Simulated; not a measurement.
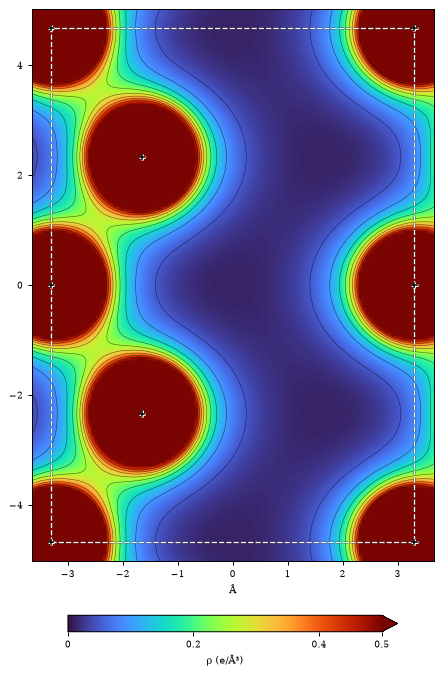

The valence electron density on a plane through atoms (crosses mark nuclei in the plane).

Computed with DFT, r2SCAN, plane waves (500 eV) with PAW, scalar-relativistic.

Candidates:
A. In, a = 6.61 Å, b = 6.61 Å, c = 6.61 Å, α = 90.00°, β = 90.00°, γ = 90.00°. Space group Fd-3m; set up as In, diamond; a generated structure, not necessarily the stable one.
B. Mn, a = 2.35 Å, b = 2.35 Å, c = 2.35 Å, α = 90.00°, β = 90.00°, γ = 90.00°. Space group Pm-3m; set up as Mn, simple cubic; a generated structure, not necessarily the stable one; changed on purpose from its base cell (volume × 1.12); computed pressure about −20 GPa in this cell; computed without spin polarisation.
C. Ca, a = 3.41 Å, b = 3.41 Å, c = 3.41 Å, α = 90.00°, β = 90.00°, γ = 90.00°. Space group Pm-3m; set up as Ca, simple cubic; a generated structure, not necessarily the stable one; changed on purpose from its base cell (volume × 0.92).

Which candidate gave the map?

Answer. Candidate A: In on the (110) plane of the conventional cell, which holds In. In–In (2.86 Å): the density is about 0.27 e/Å³ at the midpoint.

Cost: 3 timed runs behind this needed 5.7 to 27 s of wall time each, on one thread of Intel Xeon Platinum 8259CL (Skylake/Cascade Lake). Launch command: `dft run input.yaml --threads 1 --pin off --max-ram 3584MiB --backend cpu --events-out ev --progress --plain --runs-dir out`. The hosts were shared with other jobs. The program was a development build.
